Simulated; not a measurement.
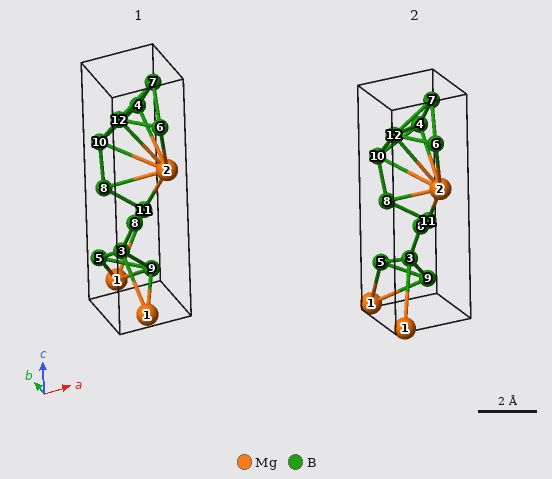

Two geometries of a crystal of MgB$_{5}$ (a generated structure, set up in P1) (coarse preliminary run), drawn at one scale. One is the start of a relaxation, the other its converged end. The picture is a ball-and-stick view of the cell of the calculation, seen slightly off an axis.

Method: DFT PBE, scalar-relativistic, plane waves, PAW. Set-up: plane-wave cutoff 420 eV; k-point mesh 6 × 4 × 2; occupations gaussian; smearing width 0.1 eV; no spin polarisation; cell and atoms relaxed; force threshold 0.04 eV/Å; at most 70 steps.

> Which of the two is the end point?

Structure 1 is the relaxed one. The atom that moves furthest relative to the cell is Mg1 (0.91 Å roughly along +a). Largest moves by element: Mg 0.91 Å, B 0.37 Å. The volume changes by +2.6 %, with a 2.974 → 2.934 Å (−1.3 %), b 4.326 → 4.497 Å (+3.9 %), c 7.862 → 8.245 Å (+4.9 %), α 86.1° → 78.1°, β 83.9° → 81.1°, γ 77.2° → 71.5°. Near-neighbour distances that change, for instance: Mg1–B5 3.586 → 2.432 Å, Mg1–B4 2.452 → 3.599 Å, Mg1–B7 2.790 → 3.857 Å, Mg1–B11 3.529 → 2.635 Å. Among the angles between lasting bonds that change: Mg1–B9–B5 106.1° → 68.2°, Mg1–B5–B9 89.1° → 126.4°, Mg1–B9–B3 89.7° → 113.7°. The space group stays P1 (No. 1). After 9 accepted moves (12 points after the start) the energy has fallen by 1.395 eV per cell of the calculation. Largest force component: 1.4 eV/Å at the start, 0.017 eV/Å at the end. The pressure goes from 5.68 to 0.11 GPa. The line search rejected the trial step at point 6 of the run, counted from 0. At 2 points the geometry stayed and the basis and grid were re-selected for the new cell (energy shift of 24.6 meV per cell of the calculation at most each time). The run took 2.1 min on 1 thread of Intel(R) Xeon(R) Platinum 8488C (Sapphire Rapids), with other jobs on the host, peak memory 0.41 GiB.

Limits of the set-up: the k-point mesh may be coarse for a cell with partly filled bands.
